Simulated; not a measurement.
Input of the run:

```
crystal:
  lattice:
    - [2.8026530383, 0.0, -0.0462267865]
    - [0.0, 2.8358683119, 0.0]
    - [-1.3797363225, 0.0, 5.7626116544]
  atoms:
    - { symbol: Al, position: [0.6488301852, 0.5, 0.2911935971] }
    - { symbol: Al, position: [0.3511698148, 0.5, 0.7088064029] }
    - { symbol: Cu, position: [0.0, 0.0, 0.0] }
basis:
  ecutwfc: 420
kpoints:
  mp_grid: { grid: [16, 16, 8] }
  band_path:
    path:
      - [0.0, 0.0, 0.0]
      - [0.0, -0.5, 0.0]
      - [0.0, -0.5, 0.5]
      - [0.0, 0.0, 0.5]
      - [0.0, 0.0, 0.0]
      - [0.5, 0.0, 0.0]
      - [0.5, -0.5, 0.0]
      - [0.0, -0.5, 0.0]
      - [0.5, -0.5, -0.5]
      - [0.5, 0.0, -0.5]
      - [0.0, 0.0, 0.0]
    npoints: 14
hamiltonian:
  xc: pbesol
scf:
  occupations: { method: gaussian, width: 0.1 }
  n_extra_bands: 7
output:
  forces: true
  stress: true
  eigenvalues: true
  populations: true
  dos: { projected: true, de: 0.02, nscf_kmesh: { grid: [20, 20, 10] } }
  bader: true
  write_density: true
  write_potential: true
  elf: true
  volumetric_format: npy
```

Command:
```bash
dft run input.yaml --threads 1 --pin off --max-ram 3072MiB --backend cpu --events-out ev --progress --plain --runs-dir out
```

What does the calculation give for the electronic structure? The path is Γ–Z–D–B–Γ–A–E–Z–C2–Y2–Γ.

A metal: 2 bands cross the Fermi level along this path. At B the nearest levels lie 1.39 eV below and 1.05 eV above the Fermi level. The density of states at the Fermi level is about 0.87 per eV and cell (mean within 0.25 eV), or 0.29 per atom. By projected weight, the states within 0.3 eV of the Fermi level are Al (85 %) and Cu (15 %).

The structure is an invented one, so it need not be a known or stable phase.

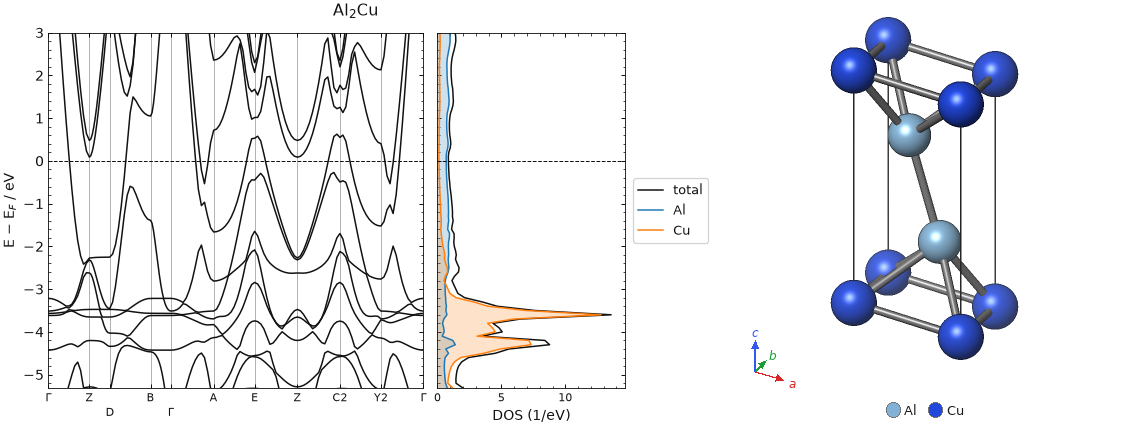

Band structure and density of states, beside the structure. Energies are counted from the Fermi level. The path runs straight from each named point to the next. The partial curves are projected on Löwdin-orthogonalised atomic shells.

Run time: the PBEsol single point behind this (3 atoms in its input) took 84 s of wall time on one thread of Arm Neoverse V2, with a peak memory of 0.86 GiB. The host was shared, and the program was a development build.
